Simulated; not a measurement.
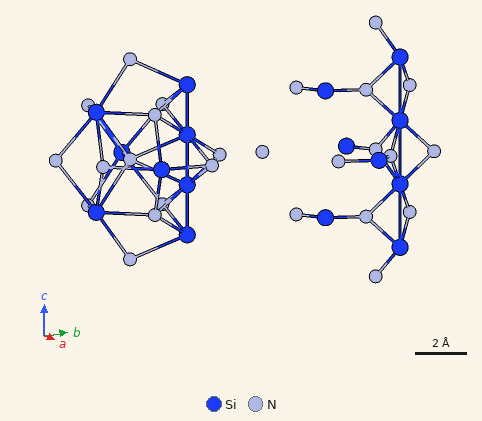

Two geometries of a crystal of Si$_{2}$N$_{3}$ (a generated structure, set up in P6_3/m) (coarse preliminary run), drawn at one scale. One is the start of a relaxation, the other its converged end. A ball-and-stick model of the atoms within 4.2 Å of the atom that moves most (axes of the cell of the calculation), seen slightly off an axis.

Computed with an electronic-structure code, DFT PBE, scalar-relativistic, plane waves, PAW. Settings: plane-wave cutoff 420 eV; k-point mesh 3 × 3 × 4; occupations gaussian; smearing width 0.1 eV; collinear spin; cell and atoms relaxed; force threshold 0.04 eV/Å; at most 70 steps.

Q: Which one is relaxed?

A: The right one is the relaxed one. The largest moves relative to the cell, 1.23 Å, are those of N atoms. Si stays in place. The drawn cell changes as follows: a = b 6.430 → 5.272 Å (−18.0 %), c 3.984 → 5.053 Å (+26.8 %); the volume changes by −14.7 %. Among the contacts that change: N–Si 2.632 → 3.654 Å, N–Si 2.510 → 1.656 Å, N–Si 2.479 → 1.877 Å, Si–Si 1.992 → 2.526 Å. The space group (tolerance 0.01 Å) goes from P6_3/m (No. 176) to P6_3/mmc (No. 194). The energy falls by 26.055 eV per cell of the calculation in 15 accepted moves (18 points after the start). The largest force component goes from 1.3 to 0.016 eV/Å. The pressure goes from −23.11 to 0.16 GPa. The line search rejected the trial step at point 13 of the run, counted from 0. The SCF was repeated twice at an unchanged geometry on a basis and grid sized afresh for the cell, which shifted the energy by 0.334 eV per cell of the calculation at most. The program noted that the starting moments weren't kept.

Limits of the set-up: the k-point mesh may be coarse for a cell with partly filled bands.

Run time: the PBE cell relaxation behind this (10 atoms in its input) took 1.8 min of wall time on one thread of Intel Xeon Platinum 8488C (Sapphire Rapids), with a peak memory of 0.49 GiB. Launch command: `dft run input.yaml --threads 1 --pin off --max-ram 2560MiB --backend cpu --events-out ev --progress --plain --runs-dir out`. The host was shared, so the time is rough. The program was a development build.
